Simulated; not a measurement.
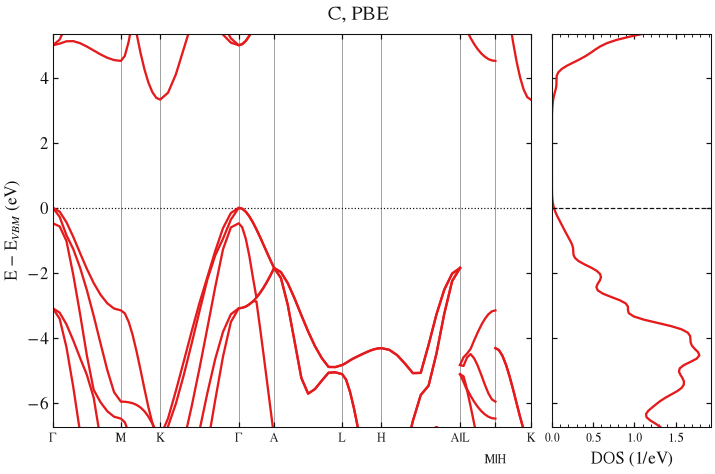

Band structure and density of states. Energies are counted from the top of the valence band. The DOS curve is built from the levels of the k mesh with Gaussians 0.55 eV wide, which also blur the band edges; ripples of that width can come from the mesh.

What lattice type does the k path imply?

Answer. A hexagonal (primitive) lattice: the path Γ–M–K–Γ–A–L–H–A|L–M|H–K runs through the special points of its Brillouin zone.

Input of the run:

```
crystal:
  lattice:
    - [2.503195371, 0.0, 0.0]
    - [-1.2515976855, 2.1678307819, 0.0]
    - [0.0, 0.0, 4.1688692747]
  atoms:
    - { symbol: C, position: [0.3333333333, 0.6666666667, 0.0002313176] }
    - { symbol: C, position: [0.6666666667, 0.3333333333, 0.5002313176] }
    - { symbol: C, position: [0.3333333333, 0.6666666667, 0.3747686824] }
    - { symbol: C, position: [0.6666666667, 0.3333333333, 0.8747686824] }
kpoints:
  mp_grid: { grid: [12, 12, 6] }
  band_path:
    path:
      - [[0.0, 0.0, 0.0], [0.5, -1.48921907512e-17, 0.0], [0.3333333333333, 0.3333333333333, 0.0], [0.0, 0.0, 0.0], [0.0, 0.0, 0.5], [0.5, -1.48921907512e-17, 0.5], [0.3333333333333, 0.3333333333333, 0.5], [0.0, 0.0, 0.5]]
      - [[0.5, -1.48921907512e-17, 0.5], [0.5, -1.48921907512e-17, 0.0]]
      - [[0.3333333333333, 0.3333333333333, 0.5], [0.3333333333333, 0.3333333333333, 0.0]]
    npoints: 10
hamiltonian:
  xc: pbe
scf:
  occupations: { method: fermi_dirac, width: 0.02 }
  n_extra_bands: 5
output:
  forces: true
  stress: true
  eigenvalues: true
```

System: hexagonal-diamond (lonsdaleite-type) C, space group P6_3/mmc, 4 atoms in the cell, relaxed with r2SCAN.

Method: PBE, built-in PAW set, no spin polarisation, no spin-orbit coupling, 12×12×6 k mesh, 420 eV cutoff.

Metal, semiconductor or insulator, and what is the gap?

Answer. A wide-gap semiconductor or insulator. The gap along this path is 3.32 eV and indirect, from the valence-band top at Γ to the conduction-band bottom at K; the smallest direct gap is 5.00 eV, at Γ.

How many bands meet at the valence-band top?

Answer. Two bands meet at the valence-band top at Γ: it is doubly degenerate (spin aside).

What are the direct gaps at Γ and M?

Answer. The direct gaps are 5.00 eV at Γ and 7.67 eV at M.

LDA, GGA and most meta-GGA functionals understate gaps. The cell is at 4 GPa in this functional.

The PBE band structure behind this (4 atoms in its input) took 1.1 s (wall time) on 4 threads of Arm Neoverse N1, with a peak memory of 0.28 GiB. Command: `dft run input.yaml --threads 4 --pin off --max-ram 7372MiB --backend cpu --events-out ev --progress --plain --runs-dir out`. The host was shared with other jobs. The program was a development build.
